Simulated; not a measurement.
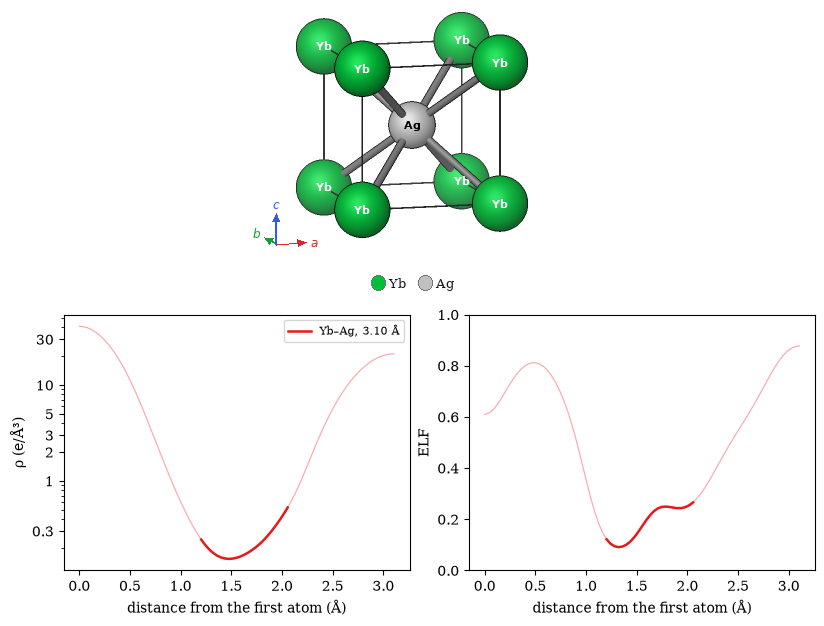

Figure 1: YbAg. Valence charge density (pseudo) and ELF along straight lines between neighbouring atoms. Thin, pale parts lie inside the atomic spheres. The structure is drawn too.

Space group Pm-3m; a generated structure, not necessarily the stable one; built by placing these elements on a known structure type; computed without spin polarisation; no Hubbard U on the f states and no spin–orbit coupling.

Computed with DFT PBEsol, scalar-relativistic, plane waves, PAW.

The density is the valence pseudo-density of a PAW calculation; it isn't the true density close to the nuclei.

```
Yb Ag
1.0
     3.58265    0.00000    0.00000
     0.00000    3.58265    0.00000
     0.00000    0.00000    3.58265
Yb Ag
1 1
Direct
  0.00000 0.00000 0.00000
  0.50000 0.50000 0.50000
```

### What can be read from the curves?

Yb–Ag (3.10 Å): ρ is about 0.16 e/Å³ halfway; the ELF is about 0.15 at the midpoint: no shared electron pair shows on this line.

The PBEsol cell relaxation behind this (2 atoms in its input) took 2.7 s of wall time on 8 threads of Arm Neoverse V1, with a peak memory of 0.42 GiB. Command: `dft run input.yaml --threads 8 --pin off --max-ram 14336MiB --backend cpu --events-out ev --progress --plain --runs-dir out`. The host was shared, and the program was a development build.
